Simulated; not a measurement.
Band-structure calculation, with input and output: Ge

System: Ge (P4₁22, 4 atoms in the cell).
Method: DFT PBE, scalar-relativistic, plane waves, PAW, no spin polarisation.

The structure was made by a generator, so it may or may not be a known phase. Figures and captions count atoms from 1; the log counts them from 0 in places.

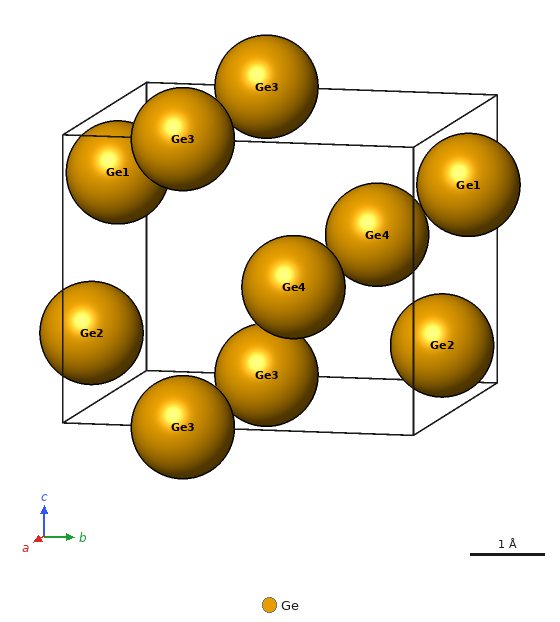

Fig. 1: The structure (spheres-only view of the cell of the calculation, seen slightly off an axis; atoms are numbered from 1 in the order of the input).

The input:
```yaml
crystal:
  lattice:
    - [4.8912656822, 0.0, 0.0]
    - [0.0, 4.8912656822, 0.0]
    - [0.0, 0.0, 3.9537524022]
  atoms:
    - { symbol: Ge, position: [0.3422152232, 0.0, 0.75] }
    - { symbol: Ge, position: [0.6577847768, 0.0, 0.25] }
    - { symbol: Ge, position: [0.0, 0.3422152232, 0.0] }
    - { symbol: Ge, position: [0.0, 0.6577847768, 0.5] }
basis:
  ecutwfc: 420
kpoints:
  mp_grid: { grid: [10, 10, 12] }
  band_path:
    path:
      - [[0.0, 0.0, 0.0], [0.0, 0.5, 0.0], [0.5, 0.5, 0.0], [0.0, 0.0, 0.0], [0.0, 0.0, 0.5], [0.0, 0.5, 0.5], [0.5, 0.5, 0.5], [0.0, 0.0, 0.5]]
      - [[0.0, 0.5, 0.0], [0.0, 0.5, 0.5]]
      - [[0.5, 0.5, 0.0], [0.5, 0.5, 0.5]]
    npoints: 14
hamiltonian:
  xc: pbe
scf:
  occupations: { method: gaussian, width: 0.1 }
  n_extra_bands: 10
output:
  forces: true
  stress: true
  eigenvalues: true
  populations: true
  dos: { projected: true, de: 0.02, nscf_kmesh: { grid: [12, 12, 15] } }
  bader: true
  write_density: true
  write_potential: true
  elf: true
  volumetric_format: npy
```

Machine: 1 thread of Arm Neoverse V1, 24 GiB of memory available, shared host.

Launch command:
```bash
dft run input.yaml --threads 1 --pin off --max-ram 2560MiB --backend cpu --events-out ev --progress --plain --runs-dir out
```

The program's output:
```
scf.n_extra_bands = 10 over 28 filled bands (N_el = 56.0): the run solves 38 bands
Engine: dft, aarch64-unknown-linux-gnu
Pseudopotentials: kind: paw
Pseudopotential: Ge, paw, valence charge 14, recommended cutoff 420 eV (normal), Ge.paw
Functional definition: PBE
  parameter kappa = 0.804
  parameter beta = 0.06672455060314922
  exchange = pbe_x(kappa = kappa, mu = beta*pi^2/3)
  correlation = pbe_c(beta = beta)
Crystal: 4 atoms, lattice volume = 94.591 Å³
Basis set: ecut = 420 eV, 1889 PW (Γ), exchange–correlation on 72×72×54 points (8 copies of the dense FFT grid, shifted against one another)
Bands: 38, of which v1, the nominal top of the filled ones, is band 28 counted from 1 (27 counted from 0)
Symmetry: 8 space group operations
Space group: P4122 (ITA 91), of the structure as read, at distance tolerance 4.6e-5 Å
k-points: 147 of 1200 (time reversal used)
Non-local potential: Ge, projectors of the file, l = 0: 2, l = 1: 2, l = 2: 3, l = 3: 1
PAW form: soft (Blöchl's): semilocal exchange-correlation on the pseudo side does not see the compensation charge
PAW one-centre angular grid: Ge, 590 points (default); XC on 64 Gauss nodes
Initial density: superposition of atomic densities (neutral atoms: chi_scale 0, normalization atom), corrected by the library's trained network
Initial wavefunctions: pseudopotential atomic-orbital guess
Functional: x = pbe(κ = 0.804, μ = 0.2195149727645171), c = pbe(β = 0.06672455060314922)
SCF iter   1: F=—  HF=-17179.002540 eV  |F-HF|=—  |Δ(HF+E_count)|=         —  Δρ=2.25e-3  dr2=5.18e-3  ethr=1.77e-3  ⟨swp⟩=5.4  Hψ=21582  notcnv=0  defer=64
preconditioner: auto → Kerker (q_TF=auto, 2.500 Å⁻¹)  [metal: Δε(μ)=0.016 eV  Ē_g=23.965 eV  σ=0.100 eV  W_gap=0.09  n_scr=26 (ndim 8)  ℏωp=28.6 eV  f_vac=0.069  D(μ)=0.35/eV (n_scr^D=0)]
SCF iter   2: F=—  HF=-17179.001569 eV  |F-HF|=—  |Δ(HF+E_count)|=   9.72e-4  Δρ=1.44e-3  dr2=2.68e-3  ethr=9.25e-6  ⟨swp⟩=2.0  Hψ=9710  notcnv=0  defer=139
SCF iter   3: F=—  HF=-17179.001639 eV  |F-HF|=—  |Δ(HF+E_count)|=   7.03e-5  Δρ=8.10e-4  dr2=1.01e-3  ethr=4.79e-6  ⟨swp⟩=2.0  Hψ=8043  notcnv=0  defer=139
SCF iter   4: F=—  HF=-17179.001521 eV  |F-HF|=—  |Δ(HF+E_count)|=   1.19e-4  Δρ=4.44e-4  dr2=2.16e-4  ethr=1.81e-6  ⟨swp⟩=2.0  Hψ=5955  notcnv=0  defer=139
SCF iter   5: F=—  HF=-17179.001437 eV  |F-HF|=—  |Δ(HF+E_count)|=   8.37e-5  Δρ=1.17e-4  dr2=3.41e-5  ethr=3.85e-7  ⟨swp⟩=2.0  Hψ=9147  notcnv=0  defer=139
SCF iter   6: F=—  HF=-17179.001458 eV  |F-HF|=—  |Δ(HF+E_count)|=   2.13e-5  Δρ=9.00e-5  dr2=5.56e-6  ethr=6.10e-8  ⟨swp⟩=2.0  Hψ=6220  notcnv=0  defer=139
SCF iter   7: F=—  HF=-17179.001459 eV  |F-HF|=—  |Δ(HF+E_count)|=   1.15e-6  Δρ=3.11e-5  dr2=6.79e-7  ethr=9.93e-9  ⟨swp⟩=2.0  Hψ=9157  notcnv=0  defer=139
SCF iter   8: F=-17179.001459 eV  HF=-17179.001459 eV  |F-HF|=7.14e-9  |Δ(HF+E_count)|=   4.02e-7  Δρ=5.09e-6  dr2=1.08e-8  ethr=1.79e-10  ⟨swp⟩=10.9  Hψ=38117  notcnv=0
SCF 1 converged in 8 iterations: F = -17179.001459 eV  dr2 = 1.08e-8
  greatest PAW one-centre occupation: 0.998 electrons in one spin orbital (limit 2), on the Ge atom at site 3 (counted from 0), in its partial waves of l = 2
NSCF: frozen V_eff on 129 k-points
NSCF: frozen V_eff on 224 k-points
SCF converged after 8 iterations
Free energy (F): -17179.001459 eV
Harris-Foulkes:  -17179.001459 eV  (|F-HF|=7.14e-9)
Internal energy: -17178.999724 eV  (E = F + TS)
E sigma→0 (E₀):  -17179.000592 eV
Entropy (-TS):   -0.001735 eV (-0.434 meV/atom)
Fermi energy:    7.989831 eV
--- Per-component energies (eV) ---
  E_band       = -625.894202
  E_kinetic    = 441.931441
  E_local      = -10008.714536  (includes V_loc(G=0)·N_el)
  E_nonlocal   = 1669.223011
  E_hartree    = 4385.406185
  E_xc         = -300.790757
  E_vxc        = -256.269322  (∫ρ·V_xc dr)
  E_paw        = -8074.667921  (= ΣΔE_a)
  E_vpaw       = -1242.872013  (= ΣTr[D̂ρ^β])
  E_aug_tail   = 0.001174  (compensation charges beyond the density's cutoff)
  E_ewald      = -5291.388321
  E_smearing   = -0.001735  (= −TS)
  E_closure    = 0.000000  (closes the sum)
  Σ components = -17179.001459   (vs F -17179.001459, Δ=0.00e0)
--- Forces (eV/Å), atoms counted from 1 ---
  atom   1  Ge     0.00077960     0.00000000     0.00000000
  atom   2  Ge    -0.00077960     0.00000000    -0.00000000
  atom   3  Ge    -0.00000000     0.00077960     0.00000000
  atom   4  Ge     0.00000000    -0.00077960    -0.00000000
  max |Σ_I F_I| component: 4.44e-16 eV/Å
--- Stress (GPa, compression-positive) ---
       -0.006293      -0.000000       0.000000
       -0.000000      -0.006293       0.000000
        0.000000       0.000000      -0.012874
  P = ⅓ Tr σ = -0.0085 GPa (-0.085 kbar)
--- Band table (eV; the first three rows and the last of 147) ---
  k-point 0: bands = ["-16.8418", "-16.8418", "-16.8072", "-16.7828", "-16.7655", "-16.7550", "-16.7550", "-16.7372", "-16.7198", "-16.7198", "-16.6767", "-16.6393", "-16.6393", "-16.6276", "-16.6118", "-16.6056", "-16.6056", "-16.5879", "-16.5514", "-16.4933", "-4.4330", "-0.5361", "1.5340", "1.5340", "5.0405", "6.4568", "6.4568", "7.8547", "8.9404", "8.9404", "11.1679", "11.1679", "11.7750", "12.2106", "13.3815", "13.5652", "15.3790", "15.9170"]
  k-point 1: bands = ["-16.8456", "-16.8361", "-16.8061", "-16.7915", "-16.7662", "-16.7573", "-16.7415", "-16.7360", "-16.7222", "-16.7146", "-16.6763", "-16.6391", "-16.6359", "-16.6336", "-16.6143", "-16.6117", "-16.5988", "-16.5902", "-16.5525", "-16.4941", "-4.3715", "-0.4717", "1.1414", "1.8590", "5.0903", "5.6531", "6.9684", "7.7715", "8.4042", "9.5403", "11.2227", "11.2527", "11.6688", "12.3471", "12.3769", "14.7581", "14.8562", "15.9362"]
  k-point 2: bands = ["-16.8450", "-16.8321", "-16.8047", "-16.8031", "-16.7721", "-16.7461", "-16.7323", "-16.7282", "-16.7192", "-16.7099", "-16.6748", "-16.6482", "-16.6378", "-16.6283", "-16.6228", "-16.6137", "-16.5968", "-16.5941", "-16.5559", "-16.4970", "-4.1875", "-0.2792", "0.6170", "2.1656", "5.0817", "5.2318", "6.2866", "7.4956", "8.8996", "9.8296", "10.3170", "11.5797", "11.8557", "12.0442", "12.5734", "14.7084", "16.0607", "16.1706"]
  k-point 146: bands = ["-16.8289", "-16.8289", "-16.7964", "-16.7964", "-16.7514", "-16.7514", "-16.7368", "-16.7368", "-16.6806", "-16.6806", "-16.6796", "-16.6796", "-16.6484", "-16.6484", "-16.6296", "-16.6296", "-16.5674", "-16.5674", "-16.5584", "-16.5584", "-1.1102", "-1.1102", "0.0001", "0.0001", "2.9909", "2.9909", "5.8768", "5.8768", "11.7493", "11.7493", "12.1795", "12.1795", "13.5034", "13.5034", "14.9965", "14.9965", "16.8366", "16.8366"]
--- Löwdin populations: 4 sites ---
  site symbol       q [e]
     0     Ge     13.9782
     1     Ge     13.9782
     2     Ge     13.9782
     3     Ge     13.9782
  spilling = 0.001554 (of n_electrons = 56.000000)
--- Bader charges: 4 sites ---
  site symbol  charge [e]  shift [e]
     0     Ge      0.0000     0.0000
     1     Ge      0.0000     0.0000
     2     Ge      0.0000     0.0000
     3     Ge      0.0000     0.0000
  estimated error of the sums over rays = 1.9e-4 e
```

File populations.tsv:
```
# site	symbol	l	j	q
# orbitals = lowdin
# n_electrons = 56.000000
# spilling = 0.001554
0	Ge	0_4S	-	1.436582
0	Ge	1_4P	-	2.544452
0	Ge	2_3D	-	9.997211
1	Ge	0_4S	-	1.436582
1	Ge	1_4P	-	2.544452
1	Ge	2_3D	-	9.997211
2	Ge	0_4S	-	1.436582
2	Ge	1_4P	-	2.544452
2	Ge	2_3D	-	9.997211
3	Ge	0_4S	-	1.436582
3	Ge	1_4P	-	2.544452
3	Ge	2_3D	-	9.997211
```

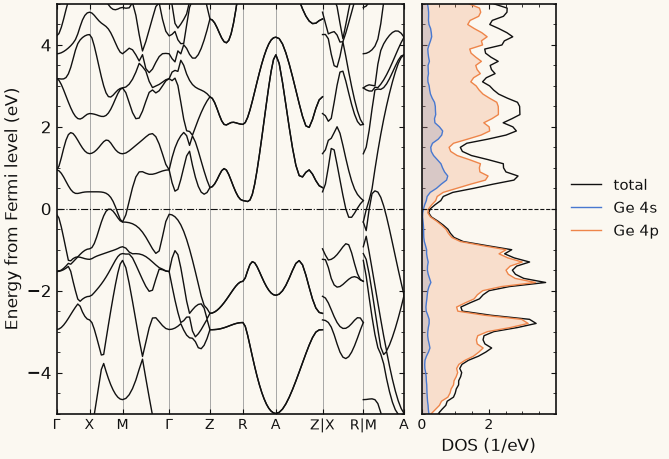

Fig. 2: Band structure along Γ–X–M–Γ–Z–R–A–Z|X–R|M–A and density of states (projected on Löwdin-orthogonalised atomic shells), with energies from the Fermi level. Bands cross the Fermi level: a metal at this level of theory.

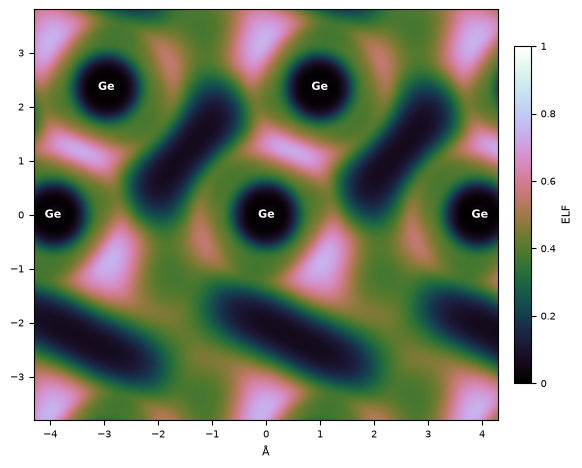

Fig. 3: Electron localisation function on the (110) plane of the conventional cell. The plane passes through Ge nuclei. Ge–Ge (2.57 Å): the ELF peaks at about 0.75 between the atoms (localised, shared-pair bonding). The plotted fields are those of the smooth pseudo-waves, so they aren't physical inside the PAW spheres.

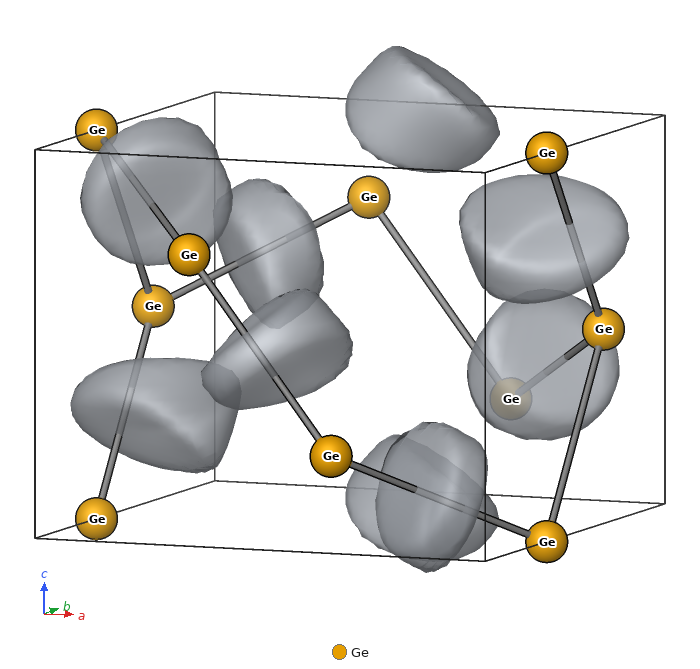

Fig. 4: Isosurface of the ELF at 0.55 (grey), seen slightly off an axis. Core shells and regions of very low density are left out. Sticks mark near contacts. The outline is the cell set on symmetry axes. Profiles from the grid: Ge–Ge (2.51 Å): the ELF peaks at about 0.75 between the atoms (localised, shared-pair bonding).

Key numbers:

```csv
quantity,value
outcome,converged
space group (tolerance 0.01 Å),P4₁22 (91)
electrons treated,56
free energy,−17179.0015 eV
Fermi energy,7.990 eV
gap on the k-point mesh,none (metallic)
pressure,−0.01 GPa
largest force (length of the vector),0.001 eV/Å
wall time,3.3 min
peak memory,0.74 GiB
```
